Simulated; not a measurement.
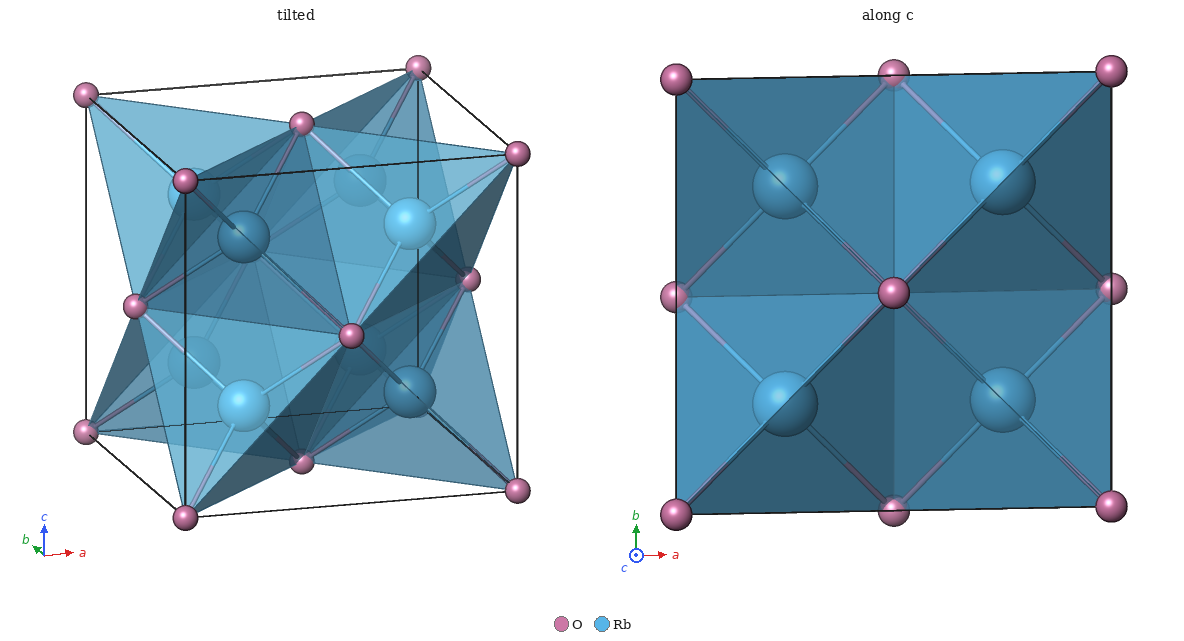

Crystal structure, polyhedral style, seen slightly off an axis and along the c axis. Lines trace the edges of the drawn cell (a repeat of the simulation cell).

Rb2O, a = 6.750 Å, b = 6.750 Å, c = 6.749 Å, α = 90.00°, β = 90.00°, γ = 88.91°. Strictly the space group is Immm (No. 71, within 0.01 Å). It is a distorted form of a face-centred cubic structure, space group Fm-3m (No. 225) within 0.25 Å: antifluorite. It goes back to a structure type filled with these elements by a generator (whether the compound takes this form wasn't checked). The cell was then strained or its atoms displaced on purpose. It went into a calculation with the program.

This one geometry was computed with an electronic-structure code (DFT, plane waves, PAW) at three levels of theory: r2SCAN, HSE06 and PBE. It was relaxed with r2SCAN and then strained.

Q: How does the band gap change with the level of theory?

A: PBE: a gap of 1.49 eV, indirect; r2SCAN: a gap of 1.82 eV, indirect; HSE06: a gap of 2.68 eV, indirect.

Q: Collect the results in a table.

A:
| level | cutoff (eV) | k-mesh of the run's cell | gap (eV) | pressure (GPa) |
| --- | --- | --- | --- | --- |
| r2SCAN | 500 | 6×6×6 | 1.82 | 0.0 |
| HSE06 | 420 | 4×4×4 | 2.68 | 0.3 |
| PBE | 420 | 6×6×6 | 1.49 | 1.4 |

Gaps are taken on the k-mesh or band path of each run.

Wall-clock times with 3 atoms in the input: PBE single point, 1.2 s; r2SCAN single point, 2.7 s; HSE06 single point, 14 s. They ran on 4 threads (processor not recorded). Each time covers all that its run computed. The program was a development build.
